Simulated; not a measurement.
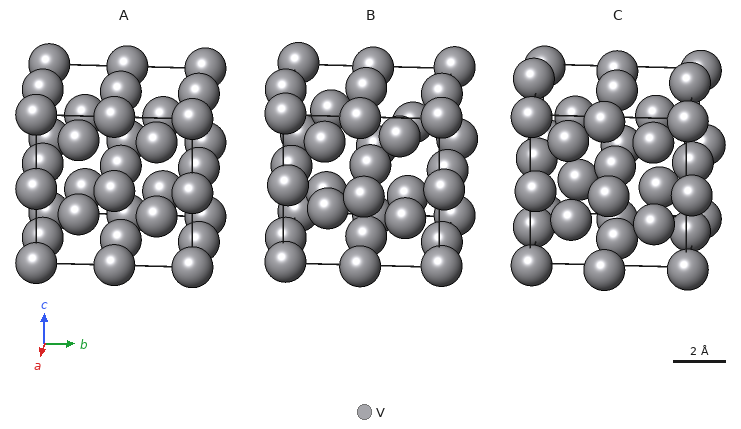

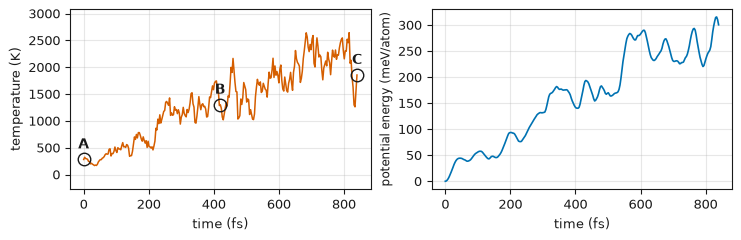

First-principles dynamics of a 16-atom cell of V, 840 fs long. The cell was cut from the bcc crystal. Frames (A at 0 fs, B at 420 fs, C at 840 fs) and the history of the run. Style: spheres-only. Shown: the simulation cell, from a free direction.

Computed with DFT PBE-D3(BJ), scalar-relativistic, plane waves, PAW. Set-up: plane-wave cutoff 420 eV; k-point mesh 2 × 2 × 2; Fermi-Dirac smearing 0.24 eV; Langevin thermostat (NVT); set temperature 300 K, then to 2800 K over 280 steps; time step 3 fs; friction 0.02 per fs.

Input
```yaml
crystal:
  lattice:
    - [6.04, 0.0, 0.0]
    - [0.0, 6.04, 0.0]
    - [0.0, 0.0, 6.04]
  atoms:
    - { symbol: V, position: [0.0, 0.0, 0.0] }
    - { symbol: V, position: [0.5, 0.0, 0.0] }
    - { symbol: V, position: [0.0, 0.5, 0.0] }
    - { symbol: V, position: [0.0, 0.0, 0.5] }
    - { symbol: V, position: [0.25, 0.25, 0.25] }
    - { symbol: V, position: [0.5, 0.5, 0.0] }
    - { symbol: V, position: [0.5, 0.0, 0.5] }
    - { symbol: V, position: [0.75, 0.25, 0.25] }
    - { symbol: V, position: [0.0, 0.5, 0.5] }
    - { symbol: V, position: [0.25, 0.75, 0.25] }
    - { symbol: V, position: [0.25, 0.25, 0.75] }
    - { symbol: V, position: [0.5, 0.5, 0.5] }
    - { symbol: V, position: [0.75, 0.75, 0.25] }
    - { symbol: V, position: [0.75, 0.25, 0.75] }
    - { symbol: V, position: [0.25, 0.75, 0.75] }
    - { symbol: V, position: [0.75, 0.75, 0.75] }
basis:
  ecutwfc: 420.0
kpoints:
  mp_grid: { grid: [2, 2, 2] }
hamiltonian:
  xc: pbe
  dispersion: d3bj
scf:
  occupations: { method: fermi_dirac, width: 0.24 }
  lower_state_search: "off"
md:
  timestep: 3
  n_steps: 280
  ensemble: nvt_langevin
  temperature: 300.0
  initial_velocities: maxwell_boltzmann
  seed: 665927
  friction: 0.02
  temperature_schedule: [{ n_steps: 280, end_temperature: 2800.0 }]
```

Run as
```bash
dft run input.yaml --threads 2 --pin off --max-ram 5120MiB --backend cpu --events-out ev --progress --plain --runs-dir out
```

### What happens in this trajectory?

Under the programmed temperature the kinetic temperature goes from 310 K (first eighth) to 2128 K (last eighth), with a peak of 2644 K. The potential energy in the second half lies on average 234 meV per atom above the first frame. In the second half of the run the atoms are, in the root-mean-square, this far from where they began (common drift taken out): V 0.26 Å. That is small against the typical shortest distance between atoms in the first frame, about 2.6 Å: the atoms vibrate about their sites and the arrangement holds.

Limits of the set-up: the k-point mesh may be coarse for a cell with partly filled bands.

The run took 33 min on 2 threads of Arm Neoverse V1, with other jobs on the host, peak memory 0.77 GiB.
